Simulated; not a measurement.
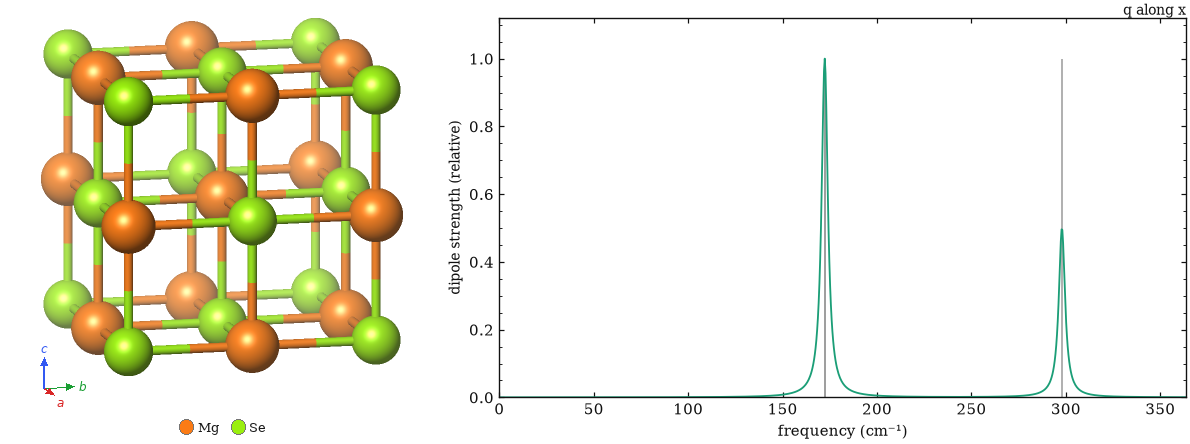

Figure. Polar optical modes, transverse and longitudinal, approaching the zone centre along x for MgSe, space group Fm-3m (No. 225) (cell built by us, not taken from a database). Lines are broadened by Lorentzians of 4 cm⁻¹ full width; the spectrum is scaled to its strongest line. The conventional cell is drawn beside the plot.

How it was computed, with an electronic-structure code: optical phonons of an insulator on the approach to the zone centre along x, y and z with the field of polar modes, imaginary frequencies are negative; plane waves with PAW datasets. Level: PBE, no spin polarisation.

- wave cutoff: 420 eV
- k mesh: 12×12×12
- occupations: fixed
- pressure: 0 GPa

Structure:
```yaml
crystal:
  lattice:
    - [-1.94747, 1.94747, 2.75411]
    - [1.94747, -1.94747, 2.75411]
    - [1.94747, 1.94747, -2.75411]
  atoms:
    - { symbol: Mg, position: [0.50000, 0.50000, 0.00000] }
    - { symbol: Se, position: [0.00000, 0.00000, 0.00000] }
```

The PBE phonon run behind this took 7 min on one thread of Arm Neoverse V1, with a peak memory of 1.3 GiB. Command: `dft run input.yaml --threads 1 --pin off --max-ram 2560MiB --backend cpu --events-out ev --progress --plain --runs-dir out`. The host was shared with other jobs. The program was a development build.
